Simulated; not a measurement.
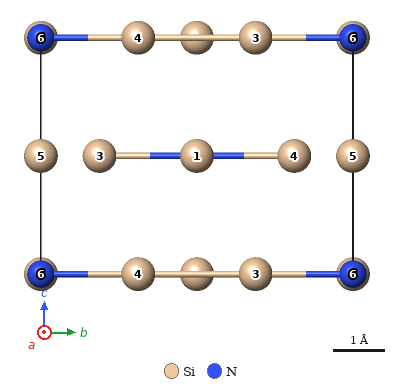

Starting structure of crystalline Si₅N (a generated structure, set up in I4/mmm). The picture is a ball-and-stick view of the conventional cell (2 times the calculation's cell), seen along the a axis. Lengths and directions refer to the drawn axes.

Computed with DFT PBE, scalar-relativistic, plane waves, PAW.

The input:
```yaml
crystal:
  lattice:
    - [-3.1177867542, 3.1177867542, 2.3613284204]
    - [3.1177867542, -3.1177867542, 2.3613284204]
    - [3.1177867542, 3.1177867542, -2.3613284204]
  atoms:
    - { symbol: Si, position: [0.0, 0.3119665886, 0.3119665886] }
    - { symbol: Si, position: [0.0, 0.6880334114, 0.6880334114] }
    - { symbol: Si, position: [0.6880334114, 0.0, 0.6880334114] }
    - { symbol: Si, position: [0.3119665886, 0.0, 0.3119665886] }
    - { symbol: Si, position: [0.5, 0.5, 0.0] }
    - { symbol: "N", position: [0.0, 0.0, 0.0] }
basis:
  ecutwfc: 420
kpoints:
  mp_grid: { grid: [10, 10, 10] }
hamiltonian:
  xc: pbe
scf:
  occupations: { method: gaussian, width: 0.1 }
output:
  forces: true
  stress: true
  eigenvalues: true
  write_density: true
  write_potential: true
  elf: true
  volumetric_format: npy
relax:
  adjacent_minimum: "off"
  f_tol: 0.01
  max_steps: 80
  cell: { stress_tol: 0.05 }
```

Launched with:
```bash
dft run input.yaml --threads 1 --pin off --max-ram 2048MiB --backend cpu --events-out ev --progress --plain --runs-dir out
```

### What does the optimiser find from here?

The largest moves relative to the cell, 0.024 Å, are those of Si1, Si2, Si3 and Si4. Si3 goes along +b. N stays in place. The drawn cell changes as follows: a = b 6.236 → 6.358 Å (+2.0 %), c 4.723 → 4.521 Å (−4.3 %); the volume changes by −0.5 %. Near-neighbour distances that change, for instance: Si1–Si2 2.345 → 2.438 Å, Si1–N6 1.945 → 1.960 Å. The space group stays I4/mmm (No. 139). The energy falls by 6.1 meV per atom in 6 accepted moves (11 points after the start). Largest force component: 0.23 eV/Å at the start, 0.00069 eV/Å at the end. The pressure goes from 0.38 to 0.01 GPa. The line search rejected the trial steps at points 4, 6, 9 of the run, counted from 0. The SCF was repeated twice at an unchanged geometry on a basis and grid sized afresh for the cell, which shifted the energy by 0.1 meV per atom at most.

The structure at the end:

```
CELL_PARAMETERS angstrom
-3.17891 3.17891 2.26042
3.17891 -3.17891 2.26042
3.17891 3.17891 -2.26042
ATOMIC_POSITIONS crystal
Si 0.00000 0.30824 0.30824
Si 0.00000 0.69176 0.69176
Si 0.69176 0.00000 0.69176
Si 0.30824 0.00000 0.30824
Si 0.50000 0.50000 0.00000
N 0.00000 0.00000 0.00000
```

After the run, drawn alike:

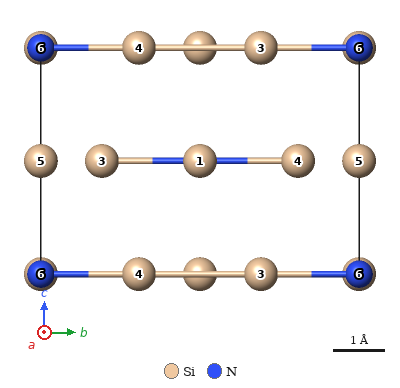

The PBE cell relaxation behind this (6 atoms in its input) took 2.5 min of wall time on one thread of Arm Neoverse V1, with a peak memory of 0.44 GiB. The host was shared, and the program was a development build.
